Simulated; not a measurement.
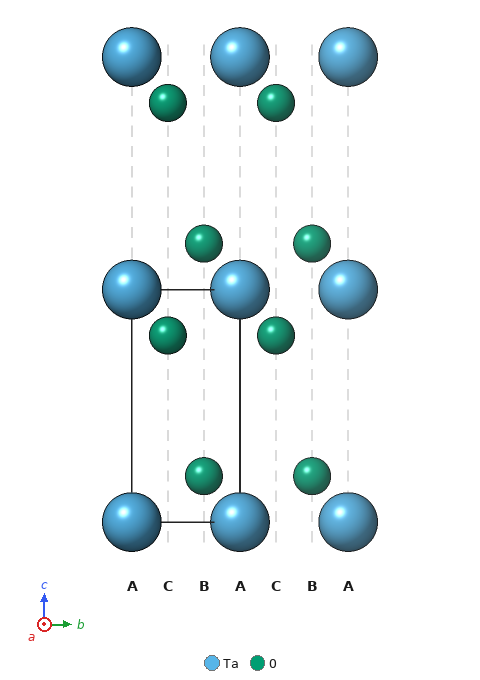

The picture looks along a close-packed row of the hexagonal mesh; c points upwards. The dashed lines mark the three columns A (0, 0), B (1/3, 2/3) and C (2/3, 1/3). The sequence starts with the first layer at or above the cell's origin.

TaO₂: the end point of a relaxation with the program, DFT, PBE, PAW with the program's default frozen-core files, scalar-relativistic; the starting structure was generated, so it need not be a known form of this composition.

**Read off the stacking sequence over one period.**

Ta(A) – O(B) – O(C) (three layers in 5.67 Å).

**How are the O layers alone stacked?**

O layers alone: BC, the hexagonal type.

**Which positions between or in the O layers do the other atoms fill?**

Ta: one octahedral site in each hexagonal cell. One of the two gaps between O layers is empty, 3.43 Å wide.

**What short polytype symbol fits?**

Polytype symbol 1T, the symbol of a layered MX2 polytype (number of slabs in the repeat and lattice).

Heights of the layers:

```json
{"layer": "1", "atoms (column)": "Ta(A)", "height (Å)": "0.00", "to next (Å)": "1.12"}
{"layer": "2", "atoms (column)": "O(B)", "height (Å)": "1.12", "to next (Å)": "3.43"}
{"layer": "3", "atoms (column)": "O(C)", "height (Å)": "4.55", "to next (Å)": "1.12"}
```

Run time: the run behind this (3 atoms in its input) took 2.6 min of wall time on one thread of Intel Xeon Platinum 8488C (Sapphire Rapids). The command was `dft run input.yaml --threads 1 --pin off --max-ram 3072MiB --backend cpu --events-out ev --progress --plain --runs-dir out`. The host was shared, and the program was a development build.
